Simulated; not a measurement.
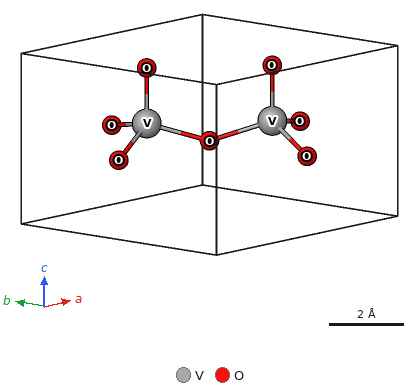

Phonons of a crystal of V$_{2}$O$_{5}$ (a generated structure), space group P6mm (No. 183), at the zone centre. A ball-and-stick model of the cell of the calculation, seen from a free direction.

Computed with an electronic-structure code, DFT PBE, scalar-relativistic, plane waves, PAW. Settings: plane-wave cutoff 420 eV; k-point mesh 6 × 6 × 6; occupations fixed; no spin polarisation.

Frequencies are those without the non-analytic (LO–TO) term.

**Give the spectrum at this point.**

The calculation's cell holds 7 atoms, so there are 18 optical modes, in 12 levels. The optical modes span B₂ + 3E₂ + 3B₁ + 3E₁ + 2A₁. No level is unstable.

```csv
level,symmetry,frequency (cm⁻¹),activity
1,B₂,76,silent
2,E₂,105,Raman-active
3,B₁,185,silent
4,E₁,229,infrared- and Raman-active
5,E₁,322,infrared- and Raman-active
6,E₂,354,Raman-active
7,A₁,455,infrared- and Raman-active
8,E₂,542,Raman-active
9,E₁,641,infrared- and Raman-active
10,B₁,902,silent
11,B₁,1016,silent
12,A₁,1034,infrared- and Raman-active
```

The displacement patterns (one member of each degenerate set), 6 of the levels:

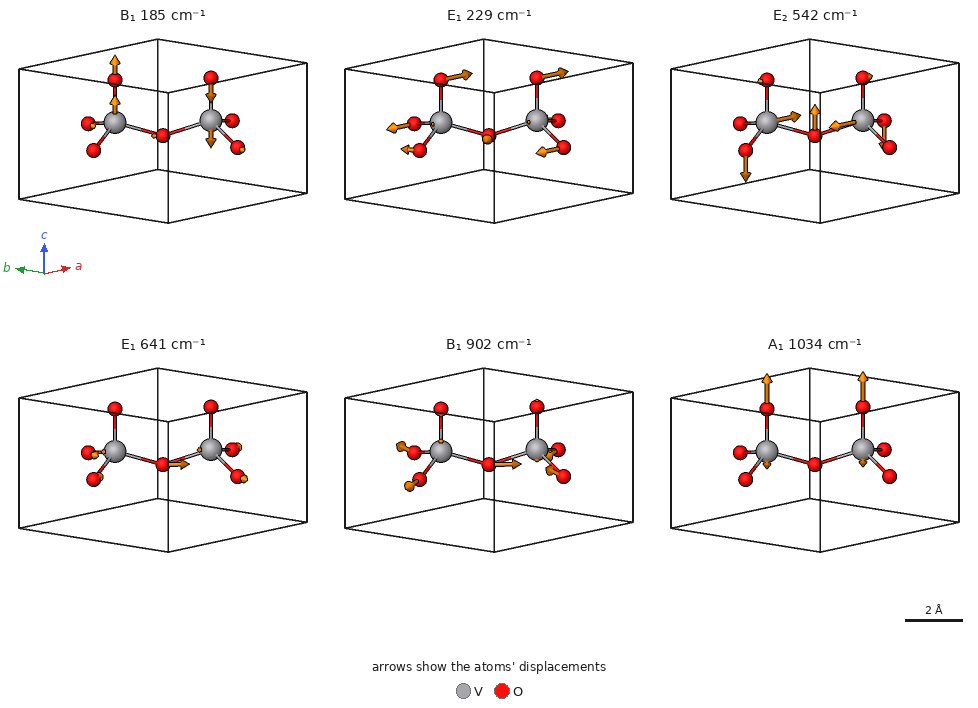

Run time: the PBE phonon run behind this took 31 min of wall time on one thread of Arm Neoverse V1, with a peak memory of 2 GiB. The command was `dft run input.yaml --threads 1 --pin off --max-ram 2560MiB --backend cpu --events-out ev --progress --plain --runs-dir out`. The host was shared, and the program was a development build.
